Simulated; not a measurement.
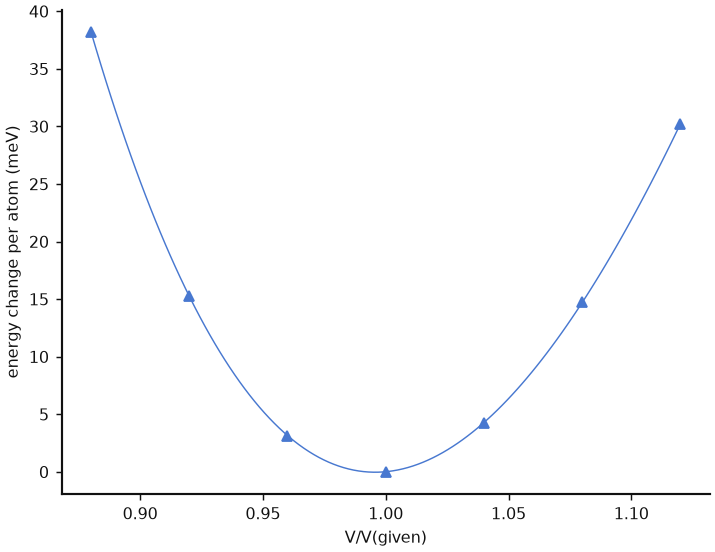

The picture above shows the energy change per atom against V/V(given).

How it was computed, with an electronic-structure code: plane-wave DFT, scalar-relativistic PAW made under PBE with cores redone for the functional, no dispersion; the given relaxed cell is scaled uniformly, energy at zero smearing counts from the unscaled cell, pressure at the given Fermi-Dirac smearing is positive in compression. Level: PBEsol, no spin polarisation.

For which of these solids was it computed?
A. Rb, P6/mmm (No. 191), 87.0 Å³/atom
B. Yb, Im-3m (No. 229), 31.8 Å³/atom
C. Zn, P6/mmm (No. 191), 14.5 Å³/atom

Answer. B, Yb: energy change per atom from 0.00 meV to 38.21 meV, V0 31.66 Å³/atom, B0 23.7 GPa. The others give: Zn, energy change per atom from 0.00 meV to 67.07 meV, V0 14.48 Å³/atom, B0 81.1 GPa; Rb, energy change per atom from 0.00 meV to 13.65 meV, V0 86.95 Å³/atom, B0 2.88 GPa.

Time and hardware: 21 timed runs behind this (PBEsol equation of state) needed 0.84 to 6.2 s of wall time each (median 3.1 s), on 2 threads of Intel Xeon 6975P-C (Granite Rapids) or Intel Xeon Platinum 8259CL (Skylake/Cascade Lake). The hosts were shared, so the times are rough. The program was a development build.
